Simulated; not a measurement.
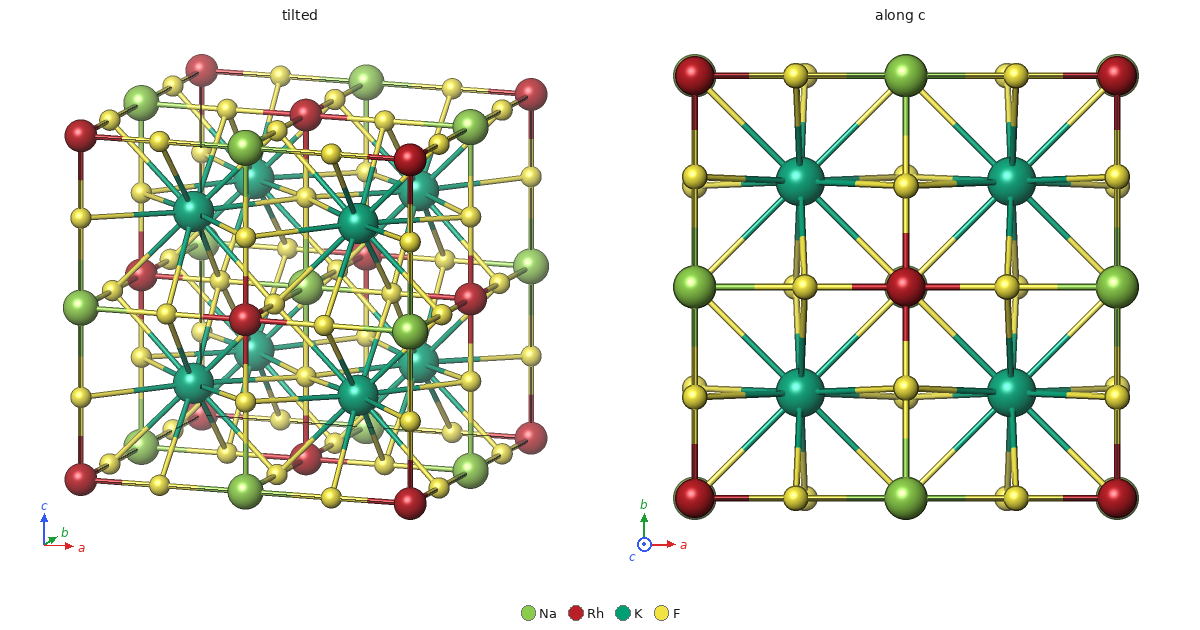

Ball-and-stick drawing of the structure, looking slightly off an axis and along the c axis. The outline marks the conventional unit cell. Cell: a = 8.27 Å, b = 8.27 Å, c = 8.27 Å, α = 90.00°, β = 90.00°, γ = 90.00°.

The structure comes from a generated cell, made by putting these elements into a known structure type (the compound may or may not exist in this form). The atoms were relaxed in a fixed cell with the program, DFT, PAW plane waves, PBE.

Explain the picture.

The solid is K2NaRhF6. The atoms follow space group Fm-3m (No. 225); the Bravais lattice is face-centred cubic. Among the common structure types it is double perovskite (elpasolite, K₂NaAlF₆ type). With Z = 4, the cell contains 8 K, 4 Na, 4 Rh, 24 F. The coordination shell of Na holds six F in an octahedral arrangement at about 2.2 Å. Rh is coordinated by six F in an octahedral arrangement at about 2.0 Å. K bonds to twelve F in a cuboctahedral arrangement at about 2.9 Å. Each F has four K, one Na and one Rh in a distorted octahedral arrangement (about 2.9 Å to K, 2.2 Å to Na, 2.0 Å to Rh). With all bonds counted the structure is a three-dimensional framework. Leaving out the bonds to K and Na, what remains is separate RhF6 groups.

All computed values are from the program, DFT, PAW plane waves, PBE. Settings: plane waves up to 420 eV, k-points about 0.22 Å⁻¹ apart, Fermi-Dirac smearing of 0.029 eV, no spin polarisation.

What is the band gap, if any?

A semiconductor at this level, with a gap of 2.05 eV on the k-mesh.

List the Bader charges.

K +0.89 e; Na +0.89 e; Rh +1.55 e; F -0.70 e.

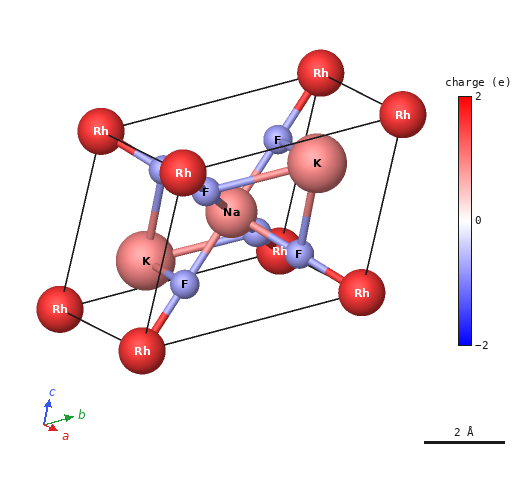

The atoms coloured by those charges. The run's cell of 10 atoms is drawn, so axes and origin can differ from the first picture.

Has the structure come to rest?

No. All forces vanish to within 0.01 eV/Å. The pressure is 4.5 GPa, so the cell would expand.

The run behind this (10 atoms in its input) took 32 s (wall time) on 2 threads of Intel Xeon Platinum 8488C (Sapphire Rapids), with a peak memory of 0.56 GiB. Launch command: `dft run input.yaml --threads 2 --pin off --max-ram 3584MiB --backend cpu --events-out ev --progress --plain --runs-dir out`. The host was shared with other jobs. The program was a development build.
